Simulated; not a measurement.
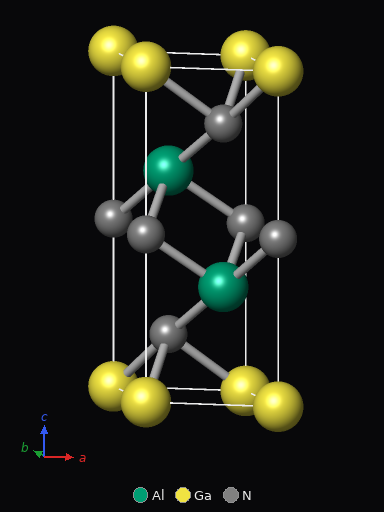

The figure gives a ball-and-stick picture of the atoms, viewed slightly off an axis. Lines trace the edges of the conventional unit cell. Cell: a = 2.93 Å, b = 2.93 Å, c = 7.17 Å, α = 90.00°, β = 90.00°, γ = 120.00°.

The cell started as a structure type filled with these elements by a generator (whether the compound takes this form wasn't checked). Earlier steps of the study may have refined or changed the cell and positions. It went into a calculation with the program.

> Caption:

The material is Al₂GaN₃. The atoms follow space group P-3m1 (No. 164); the Bravais lattice is primitive hexagonal. The cell has 6 atoms, namely 2 Al, 1 Ga, 3 N. Each Al atom is coordinated by six N in an octahedral arrangement at about 2.0 Å. Each Ga has six N in an octahedral arrangement at about 2.1 Å. N takes two kinds of site: 2d with three Al and three Ga in an octahedral arrangement (about 2.0 Å to Al, 2.1 Å to Ga); 1b with six Al in an octahedral arrangement at about 2.1 Å. The bonds build a three-dimensional framework.

The calculation used an electronic-structure code, DFT PBE, scalar-relativistic, plane waves, PAW, with plane-wave cutoff 420 eV, the zone sampled with 12×12×4 points, Gaussian smearing of 0.02 eV, no spin polarisation.

> Is the electronic structure metallic or gapped?

A semiconductor at this level, with a gap of 2.71 eV, indirect.

> What charge does Bader's analysis assign to each element?

Al +2.48 e; Ga +1.66 e; N -2.47 to -2.07 e.

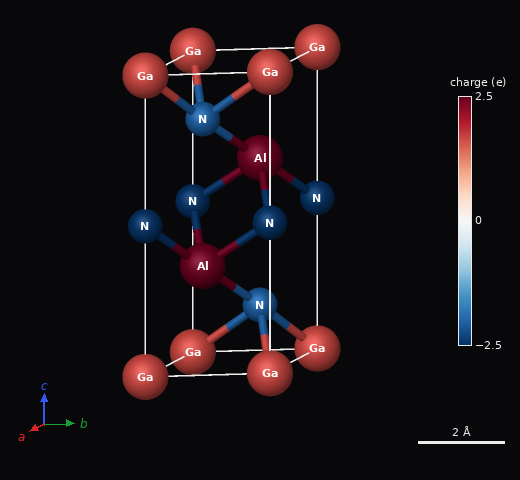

The atoms coloured by those charges. The run's cell of 6 atoms is drawn.

> Do the forces and the stress vanish for this geometry?

Yes. All forces vanish to within 0.01 eV/Å. The pressure is 0.0 GPa, close to zero.

The PBE single point behind this (6 atoms in its input) took 50 s (wall time) on one thread of Intel Xeon 6975P-C (Granite Rapids), with a peak memory of 0.49 GiB. Launch command: `dft run input.yaml --threads 1 --pin off --max-ram 2560MiB --backend cpu --events-out ev --progress --plain --runs-dir out`. The host was shared, so the time is rough. The program was a development build.
